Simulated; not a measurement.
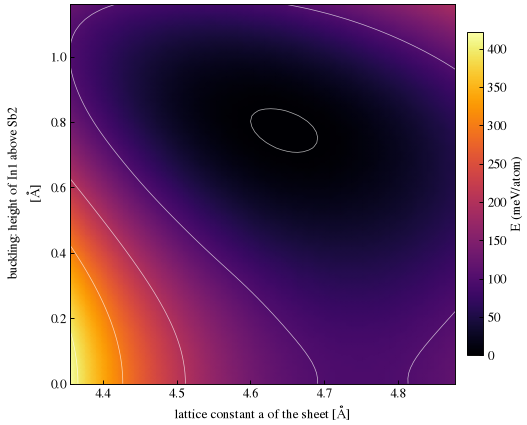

A two-dimensional sheet of InSb of the honeycomb type (2 atoms in the cell). 
- The lattice constant and the buckling of a sheet are varied, nothing relaxed.
- First axis: lattice constant a of the sheet (both vectors scaled alike). Second axis: buckling: height of In1 above Sb2.
- Grid: 8 × 8 points.
- Points are written as (first, second).
- Energies are in meV/atom, from the lowest grid point.
- Method: DFT PBE+D3(BJ), scalar-relativistic, plane waves, PAW. Settings: cutoff 420 eV, k-mesh 9×9×1, gaussian smearing 0.02 eV, no spin polarisation.

Drawn: a smooth colour map with a few white contour lines. Between grid points the surface is interpolated.

The lowest grid point is at (4.654 Å, 0.830 Å). No other kind of well shows on this grid. The highest grid point, (4.355 Å, 0.000 Å), lies 422 meV/atom above the lowest. Round the minimum the valley is somewhat tilted: raising the first coordinate shifts the best value of the second coordinate downwards (coupling k₁₂/√(k₁₁k₂₂) about 0.4).

The system is changed to a two-dimensional sheet of InP of the honeycomb type (2 atoms in the cell); the new grid has 8 × 8 points, laid about the new relaxed structure.

What will the new map look like?

The minimum (interpolated where it lies between grid points) moves from about (4.645 Å, 0.776 Å) to about (4.203 Å, 0.505 Å). The curvature at the minimum changes from about 5.3 to 8.4 eV/Å² along the first coordinate and from about 2.4 to 1.6 eV/Å² along the second coordinate (per cell).

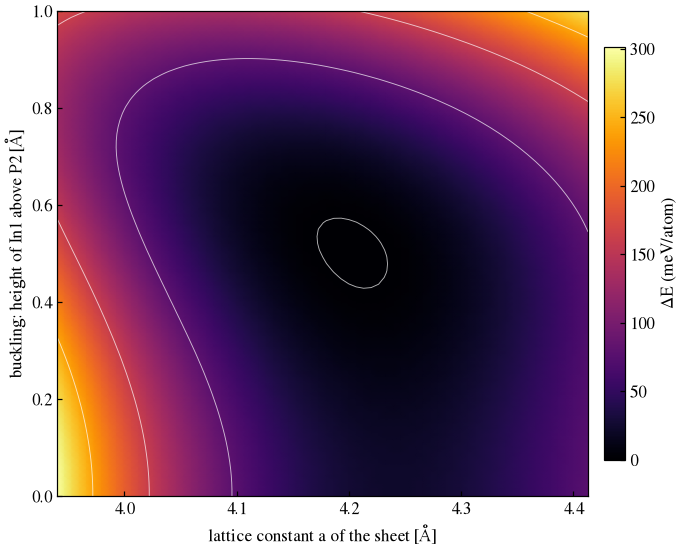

The map after the change, on a colour scale of its own. The picture shows a smooth colour map with a few white contour lines. Between grid points the surface is interpolated.

PAW datasets: the set soft_1.

Run times: of two timed runs behind this (inputs of 2 atoms), the shorter took 7.2 min of wall time and the longer 16 min, on one thread of AMD EPYC 7R43 (Zen 3) or Intel Xeon Platinum 8488C (Sapphire Rapids). Launch command: `dft run input.yaml --threads 1 --pin off --max-ram 3072MiB --backend cpu --events-out ev --progress --plain --runs-dir out`. The hosts were shared with other jobs. The program was a development build.
